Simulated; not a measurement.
# Calculations on Rb₁₆H

## 1. Relaxation

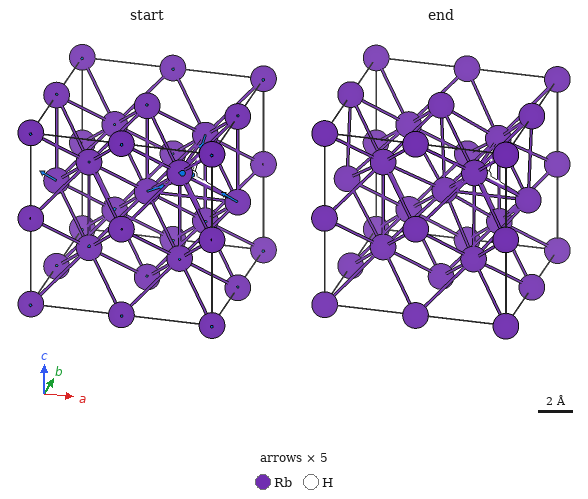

The structure of a defect cell of composition Rb16H before (left) and after (right) a relaxation, at one scale. The blue arrows give the displacements, 5 times their true length.

A ball-and-stick model of the cell of the calculation (origin shifted), seen from a free direction.

It is an interstitial H in bcc Rb. The run prepares the start of a later molecular dynamics calculation, from a guessed geometry.

These are results of DFT PBE, scalar-relativistic, plane waves, PAW, not measurements. (plane-wave cutoff 420 eV; k-point mesh 2 × 2 × 2; occupations fermi dirac; smearing width 0.05 eV; no spin polarisation; atoms relaxed in a fixed cell; force threshold 0.08 eV/Å; at most 25 steps)

Summarise the run.

Answer. A Rb atom moves most: 0.25 Å along [2 0 1]. By element the largest moves are Rb 0.25 Å, H 0.07 Å. The lattice vectors keep their values. Near-neighbour distances that change, for instance: Rb–Rb 5.590 → 5.146 Å, Rb–Rb 5.590 → 5.179 Å, Rb–Rb 4.841 → 4.458 Å, Rb–Rb 4.841 → 4.493 Å. After 2 geometry steps the energy has fallen by 0.139 eV per cell of the calculation. The largest force component goes from 0.21 to 0.043 eV/Å. The run took 30 s on 4 threads of Intel(R) Xeon(R) 6975P-C (Granite Rapids), with other jobs on the host, peak memory 2.9 GiB.

Limits of the set-up: the program's low-accuracy preset was used.

## 2. Dynamics

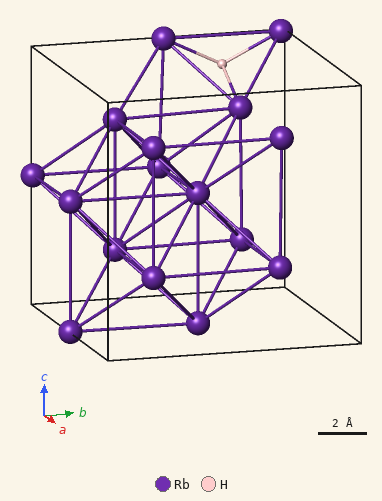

Starting frame of a dynamics run of Rb with an interstitial H (17 atoms in the cell). The picture is a ball-and-stick view of the simulation cell, seen slightly off an axis. Bonds to atoms that aren't drawn are left out.

Method: DFT PBE, scalar-relativistic, plane waves, PAW.

Input file:
```yaml
accuracy: low
crystal:
  lattice:
    - [11.18, 0.0, 0.0]
    - [0.0, 11.18, 0.0]
    - [0.0, 0.0, 11.18]
  atoms:
    - { symbol: Rb, position: [6.17e-05, -0.01988012, -0.0094177] }
    - { symbol: Rb, position: [0.50018177, -0.00212264, -0.00028893] }
    - { symbol: Rb, position: [3.594e-05, 0.51692297, -0.00808187] }
    - { symbol: Rb, position: [4.542e-05, 0.00072265, 0.49632522] }
    - { symbol: Rb, position: [0.24935088, 0.24969475, 0.24622765] }
    - { symbol: Rb, position: [0.50018169, 0.50166628, -0.00032916] }
    - { symbol: Rb, position: [0.50008277, -0.00114818, 0.50393997] }
    - { symbol: Rb, position: [0.75076582, 0.2496941, 0.24629263] }
    - { symbol: Rb, position: [4.741e-05, 0.49930037, 0.49691397] }
    - { symbol: Rb, position: [0.25049867, 0.74983818, 0.25297642] }
    - { symbol: Rb, position: [0.24824289, 0.24953362, 0.75030592] }
    - { symbol: Rb, position: [0.50008259, 0.50083317, 0.50409879] }
    - { symbol: Rb, position: [0.74944579, 0.74984167, 0.25322887] }
    - { symbol: Rb, position: [0.7519267, 0.24953446, 0.75028756] }
    - { symbol: Rb, position: [0.23059707, 0.74995994, 0.7595261] }
    - { symbol: Rb, position: [0.77027058, 0.74994648, 0.75988291] }
    - { symbol: H, position: [0.00146391, 0.7476784, 0.87821015] }
basis:
  ecutwfc: 420.0
kpoints:
  mp_grid: { grid: [2, 2, 2] }
hamiltonian:
  xc: pbe
scf:
  occupations: { method: fermi_dirac, width: 0.05 }
  lower_state_search: "off"
md:
  timestep: 0.5
  n_steps: 210
  ensemble: nve
  temperature: 3000.0
  initial_velocities: maxwell_boltzmann
  seed: 776105
```

Launched with:
```bash
dft run input.yaml --threads 4 --pin off --max-ram 10240MiB --backend cpu --events-out ev --progress --plain --runs-dir out
```

Predict how the run goes.

Over the second half the temperature averages 2191 K (spread ±159 K). The potential energy still changes at the end, so equilibrium isn't shown. The potential energy in the second half lies on average 98.4 meV per atom above the first frame. Root-mean-square distances from the starting positions over the second half, with the common drift of all atoms taken out: H 4.68 Å, Rb 0.73 Å. The run lasts only 105 fs, too short to tell vibration from diffusion. The total energy stays between −0.017 and 0.036 meV per atom of its start. A straight-line fit has a slope that amounts to +0.013 meV per atom over 105 fs (under 0.1 % of the mean kinetic energy), its mean offset in the second half is under 0.1 %, and the ripple about the line is under 0.1 % of the kinetic energy's fluctuation. With a drift under 2 % and a ripple under 7 %, the integration is accurate.

Along the run (each row but the first and the last is the mean over the interval that it begins):

```
time (fs)  potential energy (meV/atom)  T (K)
      0.0                          0.0   3000
     13.0                         34.9   2714
     26.0                         24.3   2801
     39.0                         46.4   2619
     52.0                         72.3   2406
     65.0                         88.5   2273
     78.0                        106.4   2126
     91.0                        121.7   2000
    104.0                        127.2   1954
```

The paths of the atoms:

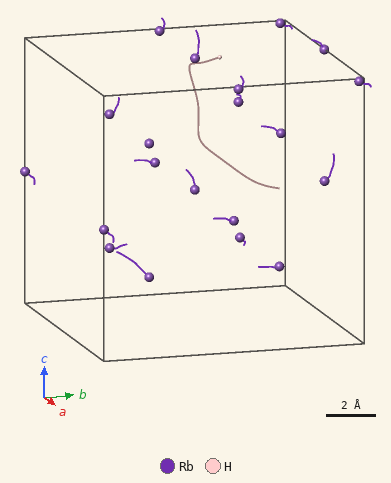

Limits of the set-up: the program's low-accuracy preset was used.

The run took 18 min on 4 threads of Intel(R) Xeon(R) 6975P-C (Granite Rapids) (shared host), peak memory 3.4 GiB.

## 3. Dynamics

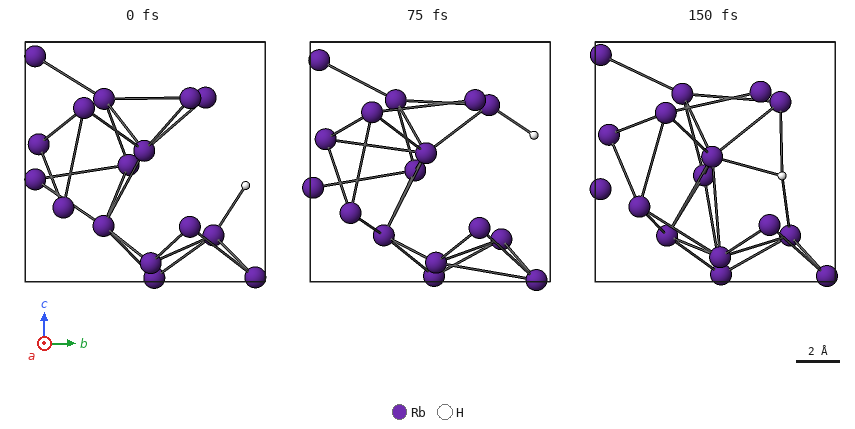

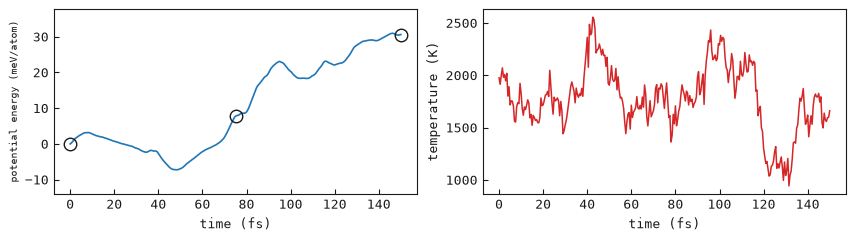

A Born-Oppenheimer molecular dynamics run of Rb with an interstitial H (17 atoms in the cell), 150 fs long. It starts from the last geometry of an earlier run, with fresh velocities. Frames and the history of the run. A ball-and-stick model of the simulation cell, seen along the a axis. Atoms that leave the cell re-enter on the other side. Bonds to atoms that aren't drawn are left out.

Computed with an electronic-structure code, DFT PBE, scalar-relativistic, plane waves, PAW. Settings: plane-wave cutoff 420 eV; k-point mesh 2 × 2 × 2; Fermi-Dirac smearing 0.05 eV; low-accuracy preset; Langevin thermostat (NVT); set temperature 2100 K; time step 0.5 fs; friction 0.05 per fs.

Question: What do the frames and curves show?

Answer: The mean temperature in the second half is 1726 K (standard deviation 364 K). The potential energy in the second half lies on average 22.0 meV per atom above the first frame. Root-mean-square distances from the starting positions over the second half, with the common drift of all atoms taken out: H 2.28 Å, Rb 0.46 Å. The run lasts only 150 fs, too short to tell vibration from diffusion.

Limits of the set-up: the program's low-accuracy preset was used.

Cost: 30 min on 4 threads of Intel(R) Xeon(R) 6975P-C (Granite Rapids), on a shared host, peak memory 3.5 GiB.
